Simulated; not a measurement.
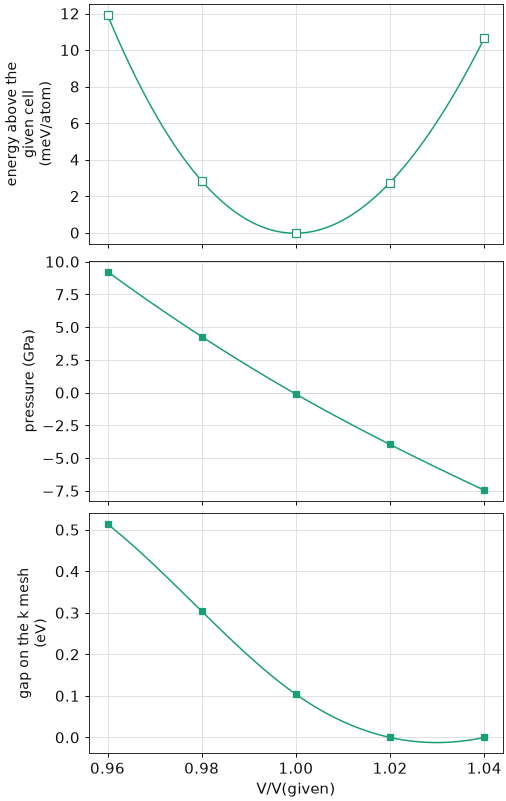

**Figure.** Energy above the given cell, pressure and gap on the k mesh against V/V(given) for SnO₂, space group Fm-3m (No. 225) (cell built by us, not taken from a database).

V(given) is 10.96 Å³/atom.

A third-order Birch–Murnaghan fit gives V0 = 10.96 Å³/atom, B0 = 206 GPa and B′ = 3.9. The energy above the given cell is 11.94 meV/atom at V/V(given) 0.96 and 10.65 meV/atom at 1.04; the lowest computed point is at V/V(given) 1.00 (0.00 meV/atom), and no other minimum shows among the points. The pressure falls from 9.2 GPa at V/V(given) 0.96 to −7.4 GPa at 1.04, and changes sign near 1.00. The gap on the k mesh is zero at V/V(given) 1.02 and 1.04 and open elsewhere, at most 0.514 eV at 0.96.

How it was computed, with an electronic-structure code: plane-wave density functional theory, PAW datasets, Gaussian smearing 0.05 eV: equation of state, the given cell scaled in volume with shape and atoms relaxed at each volume (as far as symmetry leaves them free); third-order Birch-Murnaghan fit. Level: PBEsol, no spin polarisation.

PAW set soft_2; wave cutoff 420 eV; k mesh 10×10×10.

Cell as given: a = 3.596 Å, b = 3.596 Å, c = 3.596 Å, α = 60.00°, β = 60.00°, γ = 60.00°; 3 atoms.

Run times: 5 of the runs behind this (PBEsol single point; inputs of 3 atoms) took 0.67 to 2.3 s of wall time each (median 0.69 s), on 4 threads (processor not recorded). Launch command: `dft run input.yaml --threads 4 --pin off --max-ram 4096MiB --backend cpu --events-out ev --progress --plain --runs-dir out`. The program was a development build.
